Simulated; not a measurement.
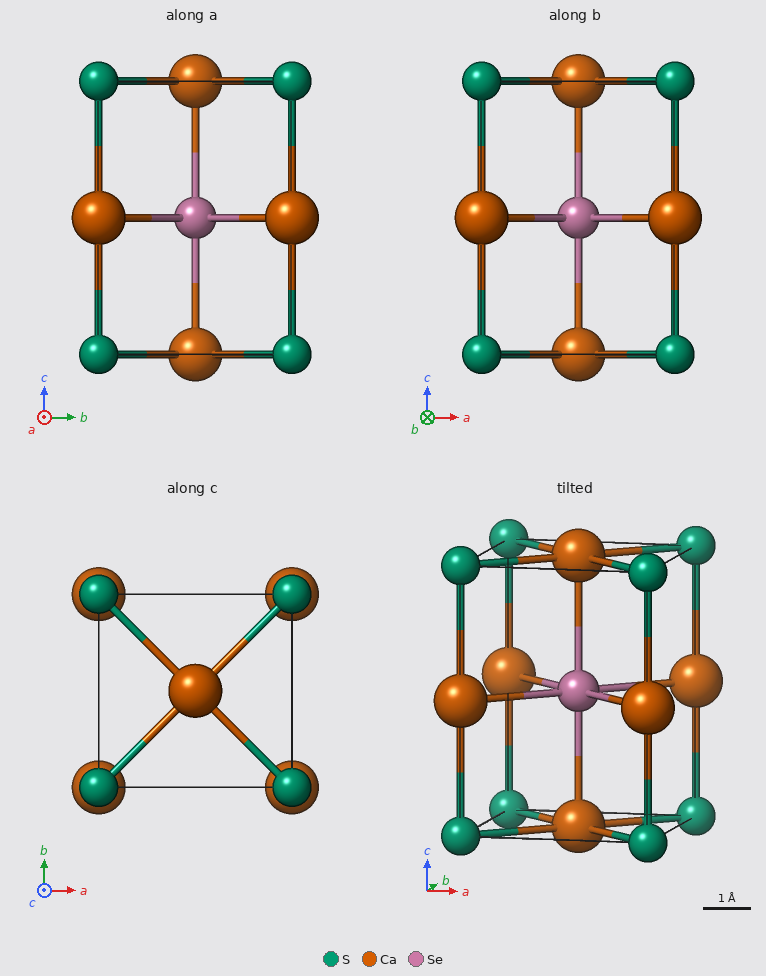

Drawn in the ball-and-stick manner and seen along the a axis, along the b axis, along the c axis and slightly off an axis. The conventional unit cell is drawn as a box.

Lattice parameters: a = 4.1152 Å, b = 4.1152 Å, c = 5.8195 Å, α = 90.000°, β = 90.000°, γ = 90.000°.

**Put the structure into a CIF in P1 with every atom of the cell.**

```cif
data_structure
_symmetry_space_group_name_H-M 'P 1'
_symmetry_Int_Tables_number 1
_cell_length_a 4.1152
_cell_length_b 4.1152
_cell_length_c 5.8195
_cell_angle_alpha 90.000
_cell_angle_beta 90.000
_cell_angle_gamma 90.000
_cell_volume 98.55
loop_
_atom_site_label
_atom_site_type_symbol
_atom_site_fract_x
_atom_site_fract_y
_atom_site_fract_z
_atom_site_occupancy
S1 S 0.0000 0.0000 0.0000 1
Ca1 Ca 0.0000 0.0000 0.5000 1
Se1 Se 0.5000 0.5000 0.5000 1
Ca2 Ca 0.5000 0.5000 0.0000 1
```

It goes back to a structure type filled with these elements by a generator (whether the compound takes this form wasn't checked). Earlier steps of the study may have refined or changed the cell and positions. An electronic-structure calculation with the program was run on it.

Run time: the run behind this (4 atoms in its input) took 2.2 min on 2 threads (processor not recorded). The program was a development build.
